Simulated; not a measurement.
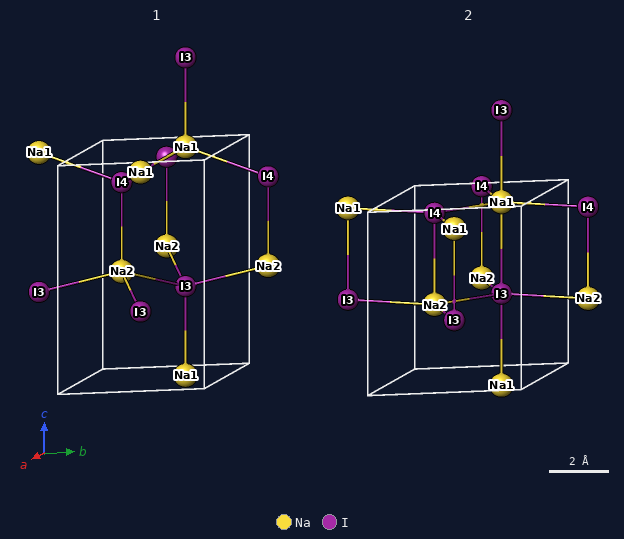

Two geometries of a crystal of NaI (built on the wurtzite type), drawn at one scale. One is the start of a relaxation, the other its converged end. Style: ball-and-stick. Shown: the cell of the calculation, slightly off an axis.

Method: DFT, PBEsol, plane waves, PAW. Settings: plane-wave cutoff 420 eV; k-point mesh 6 × 6 × 4; occupations fermi dirac; smearing width 0.02 eV; no spin polarisation; cell and atoms relaxed; force threshold 0.005 eV/Å.

Question: Which geometry has the lower energy?

Answer: Structure 2 is the relaxed one. The largest moves relative to the cell, 0.35 Å, are those of Na1, Na2, I3 and I4. Na2 goes along −c. By element the largest moves are Na 0.35 Å, I 0.35 Å. Cell: a = b 5.151 → 5.398 Å (+4.8 %), c 7.974 → 6.393 Å (−19.8 %). Volume −12.0 %. Some distances before and after: Na1–I3 4.863 → 3.197 Å, Na1–I3 (another image) 3.111 → 3.197 Å, Na1–I4 3.100 → 3.116 Å. New near contacts form: Na1–I3 (4.86 → 3.20 Å), Na2–I4 (4.86 → 3.20 Å). Among the angles between lasting bonds that change: I3–Na1–I4 106.4° → 90.0°, Na1–I4–Na2 106.4° → 90.0°, Na1–I4–Na1 112.4° → 120.0°. The space group (tolerance 0.01 Å) goes from P6_3mc (No. 186) to P6_3/mmc (No. 194). Over 9 accepted moves (11 points after the start) the energy falls by 35.5 meV per atom. The largest force component goes from 0.00083 to under 0.0001 eV/Å. The pressure goes from −0.45 to 0.00 GPa. The line search rejected the trial step at point 8 of the run, counted from 0. At 1 point the geometry stayed and the basis and grid were re-selected for the new cell (energy shift of 0.2 meV per atom at most each time).

Cost: the PBEsol relaxation behind this (4 atoms in its input) took 77 s on 2 threads of Arm Neoverse N1, with a peak memory of 0.43 GiB. Launch command: `dft run input.yaml --threads 2 --pin off --max-ram 2211MiB --backend cpu --events-out ev --progress --plain --runs-dir out`. The host was shared, and the program was a development build.
